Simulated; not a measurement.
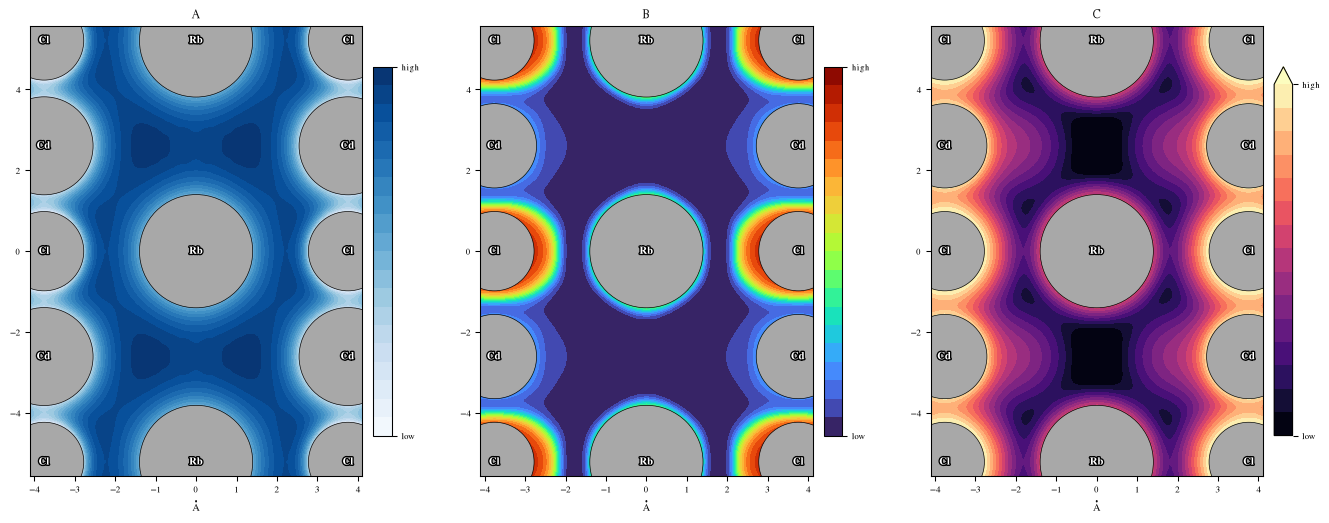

RbCdCl3: 3 fields on the (100) plane of the conventional cell, with unlabelled colour scales. Grey discs cover the atomic cores.

Space group Cmmm; started from the cubic perovskite prototype, which need not be the ambient phase; changed on purpose from its base cell (shear xy strain +4.0%).

All numbers below come from an electronic-structure code, DFT, PBE, plane waves, PAW.

**Which field does each panel show? The fields are: electron localisation function, electrostatic potential energy of an electron and valence pseudo-density.**

Panel A: electrostatic potential energy of an electron (low next to the atoms, rising into the space between them). Panel B: electron localisation function. Panel C: valence pseudo-density. From the grid: Cd–Cl (2.61 Å): ρ is about 0.32 e/Å³ halfway; the ELF peaks at about 0.85 in the valence shell of Cl, 0.8 Å from its nucleus, and drops to about 0.10 between the two atoms: no localised pair shows between them. Rb–Cl (3.76 Å): ρ is about 0.03 e/Å³ halfway; the ELF is about 0 at the midpoint: a largely ionic contact.

The PBE single point behind this (5 atoms in its input) took 19 s of wall time on 4 threads of Intel Xeon at 2.5 GHz (Skylake/Cascade Lake), with a peak memory of 0.56 GiB. The command was `dft run input.yaml --threads 4 --pin off --max-ram 4608MiB --backend cpu --events-out ev --progress --plain --runs-dir out`. The host was shared, and the program was a development build.
